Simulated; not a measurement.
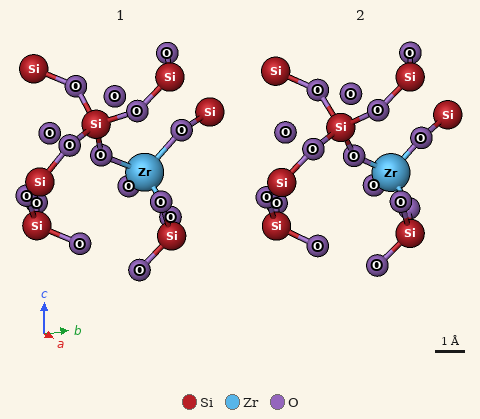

Two geometries of a defect cell of composition Si23ZrO48 (cell charge +1), drawn at one scale. One is the start of a relaxation, the other its converged end. The picture is a ball-and-stick view of the atoms within 4.2 Å of the atom that moves most (axes of the cell of the calculation, reduced to other axes (origin shifted)), seen slightly off an axis. Lengths and directions refer to the drawn axes.

These are results of DFT, PBEsol, PAW, plane waves, not measurements. (plane-wave cutoff 420 eV; k-point mesh 1 × 1 × 1; mesh shifted by (0.25, 0.25, 0.25); collinear spin; atoms relaxed in a fixed cell; force threshold 0.03 eV/Å; at most 80 steps)

**Which geometry has the lower energy?**

Structure 1 is the relaxed one. Over 7 geometry steps the energy falls by 11.281 eV per cell of the calculation. The largest force component goes from 16 to 0.012 eV/Å. The atom that moves furthest is an O atom (0.49 Å along [−1 −3 0]). By element the largest moves are O 0.49 Å, Si 0.30 Å, Zr 0.23 Å. The lattice vectors keep their values. Some distances before and after: O–Zr 1.585 → 1.942 Å, O–Zr 1.606 → 1.943 Å, O–Zr 1.630 → 1.936 Å, O–Si 1.670 → 1.613 Å. Bond angles that change, for instance: Si–O–Zr 145.4° → 133.1°, Si–O–Zr 145.2° → 133.8°, Si–O–Si 142.2° → 135.0°. The run took 14 s on 1 × NVIDIA GB200 with 8 threads of Arm Neoverse-V2, peak memory 1.9 GiB.

Limits of the set-up: the cell is charged, on a uniform background, and energies carry no finite-size correction.
